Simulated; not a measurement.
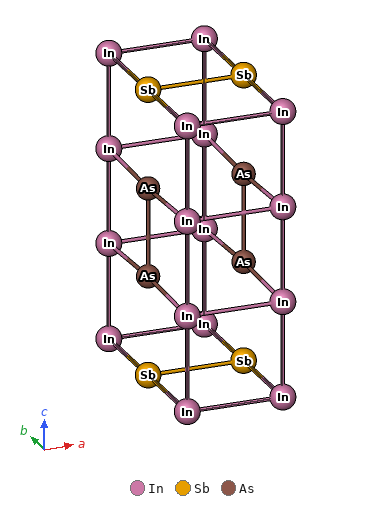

View from a general direction, drawn as a ball-and-stick model. The conventional unit cell is outlined; an atom on or near a face, edge or corner is repeated at each equivalent position.

In3SbAs2, space group Pmmm (No. 47), a = 2.96 Å, b = 6.01 Å, c = 8.85 Å, α = 90.00°, β = 90.00°, γ = 90.00°.

Results below were computed with DFT PBE, scalar-relativistic, plane waves, PAW; the settings were a cutoff energy of 420 eV, k-points on a 12×8×4 grid, Gaussian smearing of 0.1 eV, no spin polarisation.

**Is it conducting or gapped at this level?**

No gap: in this calculation bands cross the Fermi level.

**Which way would the volume go on relaxing?**

The computed pressure is 0.0 GPa, close to zero.

The cell started as a structure type filled with these elements by a generator (whether the compound takes this form wasn't checked). Earlier steps of the study may have refined or changed the cell and positions. It went into a calculation with the program.

The PBE single point behind this (6 atoms in its input) took 5 min of wall time on one thread of Intel Xeon at 2.7 GHz, with a peak memory of 1.2 GiB. The host was shared, and the program was a development build.
